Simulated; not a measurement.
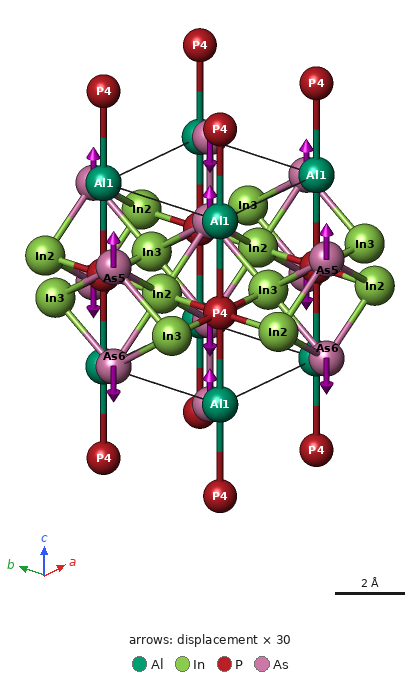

This is a relaxation of a crystal of AlIn2As2P (a generated structure, set up in P4/mmm) (coarse preliminary run). The starting structure is drawn; purple arrows show the displacements (the part carried along by the change of the cell is left out), magnified 30 times.

Style: ball-and-stick. Shown: the cell of the calculation, from a free direction.

Theory: DFT PBE, scalar-relativistic, plane waves, PAW. (plane-wave cutoff 420 eV; k-point mesh 4 × 4 × 4; occupations gaussian; smearing width 0.1 eV; no spin polarisation; cell and atoms relaxed; force threshold 0.04 eV/Å; at most 70 steps)

Atoms of which element are displaced furthest, and by how much?

Answer. Arsenic: up to 0.039 Å, against 0.000 Å for indium.

What happened in the run?

Answer. The largest moves relative to the cell, 0.039 Å, are those of As5 and As6. As5 goes along +c. In and P and Al stay in place. The drawn cell changes as follows: a = b 4.441 → 5.271 Å (+18.7 %), c 5.862 → 5.377 Å (−8.3 %); the volume changes by +29.3 %. Some distances before and after: In2–P4 2.220 → 2.636 Å, In2–As5 2.731 → 3.032 Å, As5–As6 2.680 → 2.381 Å, Al1–P4 2.931 → 2.689 Å. Bond angles that change, for instance: In2–As6–In2 108.7° → 120.8°, As5–In2–As6 71.3° → 59.2°, As5–In2–As5 108.7° → 120.8°. The space group stays P4/mmm (No. 123). Over 7 accepted moves (9 points after the start) the energy falls by 806 meV per atom. The largest force component goes from 2.2 to 0.036 eV/Å. The pressure goes from 31.77 to 0.18 GPa. The SCF was repeated twice at an unchanged geometry on a basis and grid sized afresh for the cell, which shifted the energy by 14.0 meV per atom at most. The run took 67 s on 1 thread of Intel(R) Xeon(R) Platinum 8259CL CPU @ 2.50GHz (Skylake/Cascade Lake), with other jobs on the host, peak memory 0.52 GiB.
